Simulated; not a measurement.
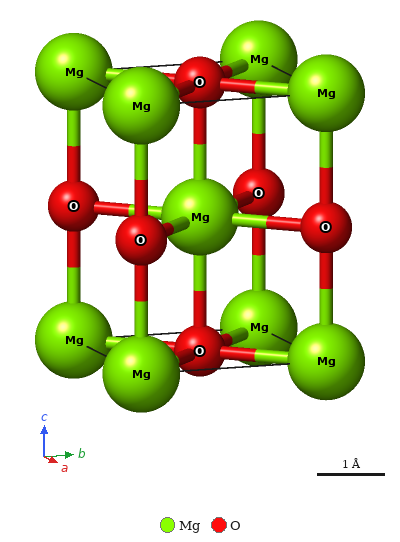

**Figure 1.** The input geometry (ball-and-stick view of the cell 2 times as large as that of the calculation, set on its symmetry axes, seen slightly off an axis). Near neighbours in the crystal (not all of them lie inside the picture): Mg has 6 O at 2.06 to 2.10 Å; O has 6 Mg at 2.06 to 2.10 Å.

## MgO: band-structure calculation (part 1 of 2)

System: MgO (I4/mmm, 2 atoms in the cell).
Method: DFT, HSE06, plane waves, PAW, no spin polarisation (unnamed code).

The structure was built on a prototype by a generator. The geometry comes from this level: r2SCAN (a point of a series of strains). It belongs to a series of runs on one base structure; here: uniaxial_z strain -2.0%.

## What the program printed
```
Warning: output.stress: scf.convergence.dr2_threshold = 1e-7 eV (the SCF's general default) is looser than the 2e-10 eV advised for a printed stress (1e-10 eV for each atom of the cell: 2). What an SCF threshold leaves in a stress goes as its square root, and in the free energy as the threshold itself, and one threshold admits the most on a small cell: of the crystals measured, under no hybrid functional and no lock of the moments, on runs that ended without the residual-converged pass, on stresses that held no estimate of that error, the worst erred by over 100 MPa in a component at 1e-7 eV an atom and by under 5 at 1e-10. Set scf.convergence.dr2_threshold to 2e-10 eV or tighter. The threshold is an SCF's pass mark: one that does not reach it within its budget of iterations ends unconverged, or closes short of it on a stop that the run arms, and scf.convergence.dr2_threshold's page says what that costs each kind of run
Warning: output.stress: scf.exx.energy_threshold = 1e-6 eV is looser than the 2e-8 eV advised for a stress under a hybrid functional (1e-8 eV for each atom of the cell: 2). Every SCF of the exchange loop can meet its threshold on dr2 while the loop round them stops early: no threshold on dr2 bounds what that leaves in the stress. Set scf.exx.energy_threshold to 2e-8 eV or tighter. The threshold is the loop's pass mark: a loop that does not reach it within its budget of cycles ends unconverged, and scf.exx.energy_threshold's page has the law
scf.n_extra_bands = 4 over 8 filled bands (N_el = 16.0): the run solves 12 bands
Engine: dft, x86_64-unknown-linux-gnu
Pseudopotentials: kind: paw
Pseudopotential: Mg, paw, valence charge 10, recommended cutoff 420 eV (normal), Mg.paw
Pseudopotential: O, paw, valence charge 6, recommended cutoff 420 eV (normal), O.paw
Functional definition: HSE06
  parameter a = 0.25
  parameter omega = 0.11/bohr
  exchange = pbe_x - a*pbe_x_sr(omega) + a*exact_x_sr(omega)
  correlation = pbe_c
davidson cushion auto → on  (no smearing: the cushion is to keep the highest requested band from converging to the state above it; pin scf.eigensolver.cushion to override)
Crystal: 2 atoms, lattice volume = 18.208 Å³
Basis set: ecut = 420 eV, 339 PW (Γ), exchange–correlation on 40×40×40 points (8 copies of the dense FFT grid, shifted against one another)
Bands: 12, of which v1, the nominal top of the filled ones, is band 8 counted from 1 (7 counted from 0)
Symmetry: 16 space group operations
Space group: I4/mmm (ITA 139), of the structure as read, at distance tolerance 2.6e-5 Å
k-points: 59 of 512
Non-local potential: Mg, projectors of the file, l = 0: 3, l = 1: 2, l = 2: 1
Non-local potential: O, projectors of the file, l = 0: 2, l = 1: 2, l = 2: 1
PAW form: soft (Blöchl's): semilocal exchange-correlation on the pseudo side does not see the compensation charge
PAW frozen core: Mg, regenerated for the run's functional, and the local potential with it (the file was generated under x = pbe(κ = 0.804, μ = 0.2195149727645171), c = pbe(β = 0.06672455060314922))
PAW frozen core: O, regenerated for the run's functional, and the local potential with it (the file was generated under x = pbe(κ = 0.804, μ = 0.2195149727645171), c = pbe(β = 0.06672455060314922))
PAW one-centre angular grid: Mg, 110 points (default); XC on 96 Gauss nodes
PAW one-centre angular grid: O, 110 points (default); XC on 96 Gauss nodes
Initial density: superposition of atomic densities (neutral atoms: chi_scale 0, normalization atom), corrected by the library's trained network
Initial wavefunctions: pseudopotential atomic-orbital guess
Functional: x = pbe(κ = 0.804, μ = 0.2195149727645171), c = pbe(β = 0.06672455060314922), warm-up for x = pbe(κ = 0.804, μ = 0.2195149727645171) + 0.25 (exact − pbe) at short range (hse, ω = 0.20786987370883472 Å⁻¹), c = pbe(β = 0.06672455060314922); HSE06 as pw.x's `hse` composes it (authors' and Libxc's form: `xc: wpbeh`)
SCF iter   1: F=—  HF=-2494.107431 eV  |F-HF|=—  |Δ(HF+E_count)|=         —  Δρ=8.48e-4  dr2=7.14e-5  ethr=1.77e-3  ⟨swp⟩=2.1  Hψ=5059  notcnv=0
preconditioner: auto → none  [insulator: Δε(μ)=4.974 eV  Ē_g=18.841 eV  n_scr=8 (ndim 8)  ℏωp=24.6 eV  f_vac=0.000]
SCF iter   2: F=-2494.107578 eV  HF=-2494.107545 eV  |F-HF|=3.23e-5  |Δ(HF+E_count)|=   1.14e-4  Δρ=4.23e-4  dr2=1.11e-5  ethr=4.46e-7  ⟨swp⟩=4.1  Hψ=2253  notcnv=0
SCF 1 stopped early in 2 iterations: F = -2494.107578 eV  dr2 = 1.11e-5
  greatest PAW one-centre occupation: 1.000 electrons in one spin orbital (limit 2), on the Mg atom at site 0 (counted from 0), in its partial waves of l = 0
Initial density: handed on by an earlier stage of this run
Initial wavefunctions: those handed on with the density
Functional: x = pbe(κ = 0.804, μ = 0.2195149727645171) + 0.25 (exact − pbe) at short range (hse, ω = 0.20786987370883472 Å⁻¹), c = pbe(β = 0.06672455060314922); HSE06 as pw.x's `hse` composes it (authors' and Libxc's form: `xc: wpbeh`)
Exchange kernel: α = 0.2500, screened, ω = 0.2079 Å⁻¹, Wigner–Seitz truncation, v(0) = 1046.5571 eV·Å³, q-mesh 8×8×8, nearest image of the exchange supercell L = 23.55 Å, pair-density grid 12×12×12, without the augmentation charges, whose exchange is taken in its separable form by FFT convolution over the k-point mesh (sized by the pseudopotential files, 18×18×18 at the most), smooth part of the exact exchange by density-matrix convolution in up to 1.85 GiB of GPU memory as planned if the GPU has room (build and FFT work areas not counted)
Frozen-core exchange: fock
SCF iter   1: F=—  HF=-2494.341536 eV  |F-HF|=—  |Δ(HF+E_count)|=         —  Δρ=7.71e-3  dr2=5.71e-3  ethr=6.92e-7  ⟨swp⟩=6.1  Hψ=3426  notcnv=0
preconditioner: auto → none  [insulator: Δε(μ)=6.700 eV  Ē_g=21.393 eV  n_scr=8 (ndim 8)  ℏωp=24.6 eV  f_vac=0.000]
SCF iter   2: F=—  HF=-2494.339303 eV  |F-HF|=—  |Δ(HF+E_count)|=   2.23e-3  Δρ=3.83e-3  dr2=1.15e-3  ethr=6.92e-7  ⟨swp⟩=3.0  Hψ=2360  notcnv=0
SCF iter   3: F=—  HF=-2494.342243 eV  |F-HF|=—  |Δ(HF+E_count)|=   2.94e-3  Δρ=1.44e-3  dr2=4.05e-4  ethr=6.92e-7  ⟨swp⟩=3.3  Hψ=2317  notcnv=0
SCF iter   4: F=—  HF=-2494.342135 eV  |F-HF|=—  |Δ(HF+E_count)|=   1.08e-4  Δρ=4.35e-4  dr2=2.58e-5  ethr=6.92e-7  ⟨swp⟩=3.0  Hψ=2123  notcnv=0
iter 5 solved again at ethr=7.66e-9 eV; its pass at ethr=1.48e-7 eV (dr2=1.23e-6 eV) is discarded
SCF iter   5: F=-2494.342147 eV  HF=-2494.342146 eV  |F-HF|=7.07e-8  |Δ(HF+E_count)|=   1.17e-5  Δρ=9.22e-5  dr2=1.79e-6  ethr=7.66e-9  ⟨swp⟩=2.4  Hψ=3480  notcnv=0
SCF 2 stopped early in 5 iterations: F = -2494.342147 eV  dr2 = 1.79e-6
hybrid outer 1: dexx = +3.308e-3 eV, tail = 3.64e-5 eV
Exchange kernel: α = 0.2500, screened, ω = 0.2079 Å⁻¹, Wigner–Seitz truncation, v(0) = 1046.5571 eV·Å³, q-mesh 8×8×8, nearest image of the exchange supercell L = 23.55 Å, pair-density grid 12×12×12, without the augmentation charges, whose exchange is taken in its separable form by FFT convolution over the k-point mesh (sized by the pseudopotential files, 18×18×18 at the most), smooth part of the exact exchange by density-matrix convolution in up to 1.85 GiB of GPU memory as planned if the GPU has room (build and FFT work areas not counted)
Frozen-core exchange: fock
SCF iter   1: F=—  HF=-2494.342113 eV  |F-HF|=—  |Δ(HF+E_count)|=         —  Δρ=1.14e-4  dr2=3.12e-6  ethr=1.14e-6  ⟨swp⟩=2.0  Hψ=1653  notcnv=0
preconditioner: auto → none  [insulator: Δε(μ)=6.739 eV  Ē_g=21.385 eV  n_scr=8 (ndim 8)  ℏωp=24.6 eV  f_vac=0.000]
SCF iter   2: F=—  HF=-2494.342113 eV  |F-HF|=—  |Δ(HF+E_count)|=   7.72e-7  Δρ=1.02e-5  dr2=2.65e-8  ethr=1.40e-8  ⟨swp⟩=3.0  Hψ=2072  notcnv=0
SCF iter   3: F=-2494.342113 eV  HF=-2494.342113 eV  |F-HF|=1.80e-9  |Δ(HF+E_count)|=   8.84e-8  Δρ=4.38e-6  dr2=1.77e-9  ethr=5.26e-11  ⟨swp⟩=3.9  Hψ=2450  notcnv=0
SCF 3 converged in 3 iterations: F = -2494.342113 eV  dr2 = 1.77e-9
  Residual-converged pass: ⟨swp⟩=2.2  Hψ=1424  notcnv=0  max |occ|·‖R‖ = 2.3e-6 eV (tolerance 2.4e-6 eV)  dr2=1.77e-9  dr2_onsite=1.03e-9  max |Δocc| = 0.0e0
```

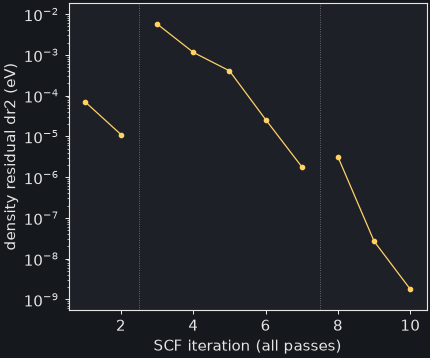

**Figure 2.** Convergence of the self-consistent field: density residual dr2 against the SCF iteration. The run starts with a semilocal functional; after that each stretch between dotted lines is one SCF of the hybrid functional between two exact rebuilds of the exchange operator by the outer loop. Early passes are stopped at a loose threshold. The passes take 2, 5 and 3 iterations.

```
hybrid outer 2: dexx = +8.288e-8 eV, tail = 1.42e-8 eV, Δε = 3.79e-3 eV (about 1.75e-4 eV left of the loop's levels)
NSCF: frozen V_eff on 6 k-points
hybrid SCF converged: 2 outer / 8 inner (+2 warm-up), last move |dexx| = 8.29e-8 eV, tail = 1.42e-8 eV
Stability not checked: this state was not tested for a lower state beside it, because the functional holds exact exchange (a hybrid, or Hartree-Fock), whose exchange loop this test does not read (fock_operator; see scf.lower_state_search)
Free energy (F): -2494.342113 eV
Frozen-core exchange: fock
Harris-Foulkes:  -2494.342113 eV  (|F-HF|=1.80e-9)
Internal energy: -2494.342113 eV  (E = F + TS)
E sigma→0 (E₀):  -2494.342113 eV
Fermi energy:    7.213473 eV
--- Per-component energies (eV) ---
  E_band       = -334.634206
  E_kinetic    = 257.604688
  E_local      = -1586.851442  (includes V_loc(G=0)·N_el)
  E_nonlocal   = 141.145766
  E_hartree    = 549.726706
  E_xc         = -85.058698
  E_vxc        = -108.014959  (∫ρ·V_xc dr)
  E_exx        = -71.593041  (= α·E_x^exact, valence–valence)
  E_paw        = -398.955102  (= ΣΔE_a)
  E_vpaw       = 5.211131  (= ΣTr[D̂ρ^β])
  E_aug_tail   = 0.002526  (compensation charges beyond the density's cutoff)
  E_ewald      = -1300.301975
  E_core_change = -0.061541  (= ΣΔE_core)
  E_smearing   = -0.000000  (= −TS)
  E_closure    = -0.000000  (closes the sum)
  Σ components = -2494.342113   (vs F -2494.342113, Δ=0.00e0)
--- Forces (eV/Å), atoms counted from 1 ---
  atom   1  Mg    -0.00000000    -0.00000000     0.00000000
  atom   2  O     -0.00000000     0.00000000     0.00000000
  max |Σ_I F_I| component: 1.64e-28 eV/Å
--- Stress (GPa, compression-positive) ---
        1.677299       0.000000       0.000000
        0.000000       1.677299       0.000000
        0.000000       0.000000       6.541166
  P = ⅓ Tr σ = 3.2986 GPa (32.986 kbar)
--- Band table (eV; the first three rows and the last of 59) ---
  k-point 0: bands = ["-69.3324", "-34.2032", "-34.2032", "-34.1948", "-11.7552", "7.1536", "7.2135", "7.2135", "13.9513", "25.0760", "25.0760", "25.2911"]
  k-point 1: bands = ["-69.3309", "-34.2155", "-34.2046", "-34.1978", "-11.5695", "6.2089", "7.0646", "7.0899", "14.8777", "23.4182", "25.4618", "25.6232"]
  k-point 2: bands = ["-69.3274", "-34.2493", "-34.2082", "-34.2009", "-11.0880", "4.3472", "6.8055", "6.8091", "16.3824", "21.9490", "25.9811", "26.2940"]
  k-point 58: bands = ["-69.3184", "-34.2770", "-34.2370", "-34.2370", "-10.0235", "2.7844", "5.6382", "5.6382", "17.9635", "19.4106", "23.0517", "28.8982"]
```

## File bands.tsv
```
# k_distance	band_0	band_1	band_2	band_3	band_4	band_5	band_6	band_7	band_8	band_9	band_10	band_11
# fermi_ev = 7.213473
# lock_threshold_ev = 1e-6
# [0, 0, 0] at k_distance = 0.000000
# [0.5, 0, 0.5] at k_distance = 1.494454
# [0.625, 0.25, 0.625] at k_distance = 2.028242
# [0.375, 0.375, 0.75] at k_distance = 2.946544
# [0.5, 0.5, 0.5] at k_distance = 3.874199
# [0.5, 0.25, 0.75] at k_distance = 4.941775
# levels_relative_to = fermi_ev
# free_energy_ev = -2494.342113
# largest_residual_norms_ev = 4.307e-4 1.433e-4 1.435e-4 1.386e-4 1.663e-4 3.160e-4 3.306e-4 5.574e-4 4.643e-4 6.643e-4 8.093e-4 1.142e-3
0.000000	-76.545827	-41.416640	-41.416640	-41.408268	-18.968654	-0.059866	0.000000	0.000000	6.737794	17.862498	17.862498	18.077641
1.494454	-76.532799	-41.497406	-41.445266	-41.441190	-17.296270	-4.503212	-1.556365	-1.412619	10.976729	12.230890	15.568541	21.704940
2.028242	-76.533025	-41.483142	-41.465660	-41.434739	-17.252454	-3.850766	-2.973297	-1.269431	12.137025	14.190510	14.859507	20.791215
2.946544	-76.532473	-41.476249	-41.469424	-41.442170	-17.224994	-3.800791	-2.973640	-1.344187	11.953120	14.115629	15.093265	20.673839
```

Cost: the HSE06 single point behind this (2 atoms in its input) took 24 s on one NVIDIA H100 GPU, with 2 threads of AMD EPYC 7R13 (Zen 3). The host was shared with other jobs. The unnamed code was a development build.
